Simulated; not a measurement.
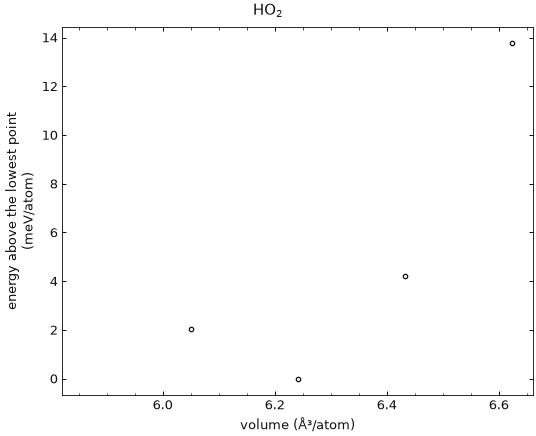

The figure shows the energy above the lowest point against volume for HO₂, space group Fm-3m (No. 225) (one of a set of cubic test structures, which need not be the stable phase).

Method: equation of state of a cubic crystal from periodic Kohn-Sham density functional theory without spin, third-order Birch-Murnaghan fit to the free energies; pressure corrected for the finite basis (development build). Level: r2SCAN.

- structure type: fluorite
- atoms in cell: 3
- space group number: 225
- lattice centring: face-centred primitive
- k mesh: 14×14×14
- occupation method: Fermi–Dirac
- occupation width: 0.1 eV
- wave cutoff: 1050 eV
- datasets: hand-made PAW
- density tolerance: 1e−09 eV
- bands: 11
- density cutoff ratio: 5
- search for lower states: default
- xc grid level: 2

The point at volume 5.8588 Å³/atom is left out of the plot. What does the calculation give there?

```csv
volume (Å³/atom),energy above the lowest point (meV/atom)
5.8588,11.5
```

Note: cubic model structure, not the ambient form.
